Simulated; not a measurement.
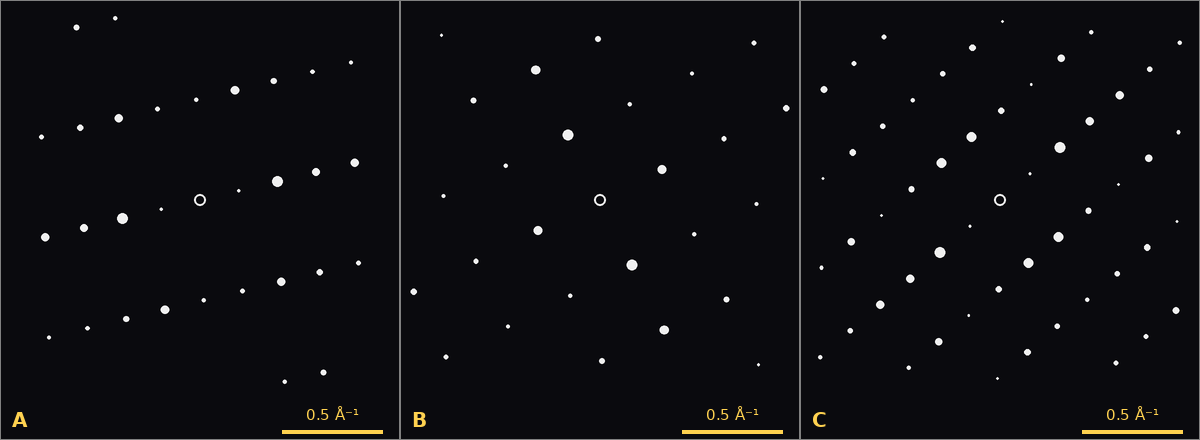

The patterns are kinematic simulations for 120 kV electrons (no multiple scattering; isotropic B = 0.5 Å²).

All three come from Ti2O, space group Ibam (No. 72), a = 3.02 Å, b = 10.05 Å, c = 5.51 Å. Structure: the geometry relaxed with DFT PBE, scalar-relativistic, plane waves, PAW; the starting structure was generated, so it need not be a known form of this composition.

Assign the zone axes [001], [110], [201] to A, B and C.

Answer. A is [201]: centred rectangular net of 0 2 0 (weak) at d = 5.03 Å and 1 1 -2 at d = 1.99 Å, at 78.6°. B is [110]: rectangular net of 1 -1 0 at d = 2.89 Å and 0 0 2 at d = 2.75 Å, at 90.0°. C is [001]: centred rectangular net of 0 2 0 (weak) at d = 5.03 Å and 1 1 0 at d = 2.89 Å, at 73.3°.

Run time: the PBE cell relaxation behind this (6 atoms in its input) took 5 min (wall time) on one thread (processor not recorded). The program was a development build.
